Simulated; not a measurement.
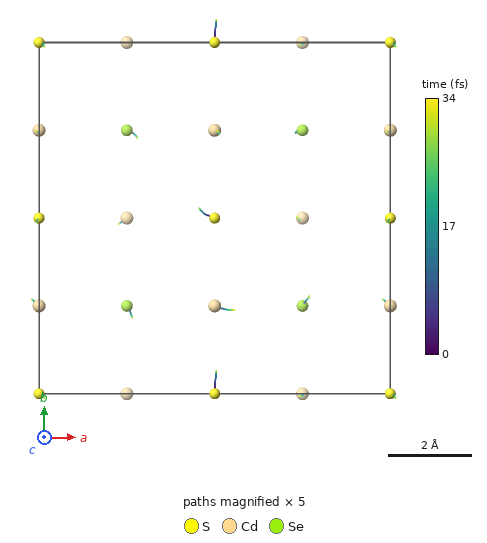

First-principles dynamics of a 16-atom cell of Cd₂SeS, of which 34 fs are on record. Lines trace each atom's path, coloured by time; spheres stand at the starting positions. The excursions are magnified 5 times. Seen along the c axis in the simulation cell.

These are results of DFT, r2SCAN, plane waves, PAW, not measurements. Set-up: plane-wave cutoff 500 eV; k-point mesh 2 × 2 × 2; Fermi-Dirac smearing 0.026 eV; Langevin thermostat (NVT); set temperature 300 K; time step 2 fs.

The input:
```yaml
crystal:
  lattice:
    - [8.4954953613, 0.0, 0.0]
    - [0.0, 8.4954953613, 0.0]
    - [0.0, 0.0, 6.0010680162]
  atoms:
    - { symbol: S, position: [0.0, 0.0, 0.0] }
    - { symbol: Cd, position: [0.0, 0.25, 0.7619663852] }
    - { symbol: Se, position: [0.25, 0.25, 0.5] }
    - { symbol: Cd, position: [0.25, 0.0, 0.2380336148] }
    - { symbol: S, position: [0.0, 0.5, 0.0] }
    - { symbol: Cd, position: [0.0, 0.75, 0.7619663852] }
    - { symbol: Se, position: [0.25, 0.75, 0.5] }
    - { symbol: Cd, position: [0.25, 0.5, 0.2380336148] }
    - { symbol: S, position: [0.5, 0.0, 0.0] }
    - { symbol: Cd, position: [0.5, 0.25, 0.7619663852] }
    - { symbol: Se, position: [0.75, 0.25, 0.5] }
    - { symbol: Cd, position: [0.75, 0.0, 0.2380336148] }
    - { symbol: S, position: [0.5, 0.5, 0.0] }
    - { symbol: Cd, position: [0.5, 0.75, 0.7619663852] }
    - { symbol: Se, position: [0.75, 0.75, 0.5] }
    - { symbol: Cd, position: [0.75, 0.5, 0.2380336148] }
kpoints:
  mp_grid: { grid: [2, 2, 2] }
hamiltonian:
  xc: r2scan
scf:
  occupations: { method: fermi_dirac, width: 0.026 }
md:
  ensemble: nvt_langevin
  temperature: 300
  timestep: 2.0
  n_steps: 20
  initial_velocities: maxwell_boltzmann
  seed: 4552
```

Launched with:
```bash
dft run input.yaml --threads 4 --pin off --max-ram 3686MiB --backend cpu --events-out ev --progress --plain --runs-dir out
```

### What do the traces tell about the motion?

Root-mean-square distances from the starting positions over the second half, with the common drift of all atoms taken out: S 0.08 Å, Se 0.08 Å, Cd 0.06 Å. The run lasts only 34 fs, too short to tell vibration from diffusion. Over the second half the temperature averages 176 K (spread ±22 K). That is still far from the set 300 K: the thermostat hasn't settled it within this run. The temperature is still falling (243 K in the second quarter, 156 K in the last), so the run isn't equilibrated. The potential energy still changes at the end, so equilibrium isn't shown. The potential energy in the second half lies on average 18.1 meV per atom above the first frame. The run was cut off by its time limit after 17 steps.

The run took 7.6 min on 4 threads of Intel(R) Xeon(R) Processor @ 2.50GHz (Skylake/Cascade Lake), on a shared host, peak memory 2.8 GiB.
